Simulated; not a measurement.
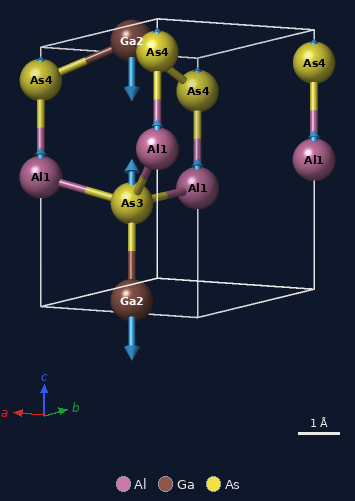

One vibrational mode of a crystal of AlGaAs₂ (a generated structure) at the zone centre. The blue arrows are the displacements of the atoms (eigenvector over the root of the mass), of arbitrary overall length and sign. The picture is a ball-and-stick view of the cell of the calculation, seen from a free direction.

Computed with DFT PBE, scalar-relativistic, plane waves, PAW.

Input
```yaml
crystal:
  lattice:
    - [4.0461797368, 2.89e-08, 0.0]
    - [-2.0230898934, 3.5040944259, 0.0]
    - [0.0, 0.0, 6.6586085221]
  atoms:
    - { symbol: Al, position: [0.0, 0.0, 0.4987643557] }
    - { symbol: Ga, position: [0.6666666667, 0.3333333333, 0.0007323746] }
    - { symbol: As, position: [0.6666666667, 0.3333333333, 0.3754157821] }
    - { symbol: As, position: [0.0, 0.0, 0.8730874875] }
basis:
  ecutwfc: 420
kpoints:
  mp_grid: { grid: [12, 12, 4] }
hamiltonian:
  xc: pbe
scf:
  occupations: { method: fixed }
output:
  eigenvalues: true
phonons:
  method: dfpt
  dielectric: true
  rigid_motions: translations
  eigenvectors: true
  qmesh: [2, 2, 1]
  temperatures: { t_max: 1000, t_step: 100 }
  qpath:
    path:
      - [[0.0, 0.0, 0.0], [0.5, 0.0, 0.0], [0.33333333, 0.33333333, 0.0], [0.0, 0.0, 0.0], [0.0, 0.0, 0.5], [0.5, 0.0, 0.5], [0.33333333, 0.33333333, 0.5], [0.0, 0.0, 0.5]]
      - [[0.5, 0.0, 0.5], [0.5, 0.0, 0.0]]
      - [[0.33333333, 0.33333333, 0.5], [0.33333333, 0.33333333, 0.0]]
    npoints: 8
```

Run as
```bash
dft run input.yaml --threads 1 --pin off --max-ram 3072MiB --backend cpu --events-out ev --progress --plain --runs-dir out
```

Frequencies are those without the non-analytic (LO–TO) term.

Question: Give the symmetry, activity and frequency of this mode.

Answer: This is the A₁ mode at 28.9 meV, optical level 3 of 5, counted from below (close levels taken together), infrared- and Raman-active by symmetry. The Ga sublattice moves against the As (1c) and Al and As (1a) sublattices, along c; it stretches short As–Ga bonds (2.49 Å); the kinetic energy is shared as Ga 66 %, As 32 %, Al 2 %. Its infrared intensity is 2.7 (D/Å)²/amu.

Timing: the PBE phonon run behind this took 24 min of wall time on one thread of Intel Xeon Platinum 8488C (Sapphire Rapids), with a peak memory of 3 GiB. The host was shared, so the time is rough. The program was a development build.
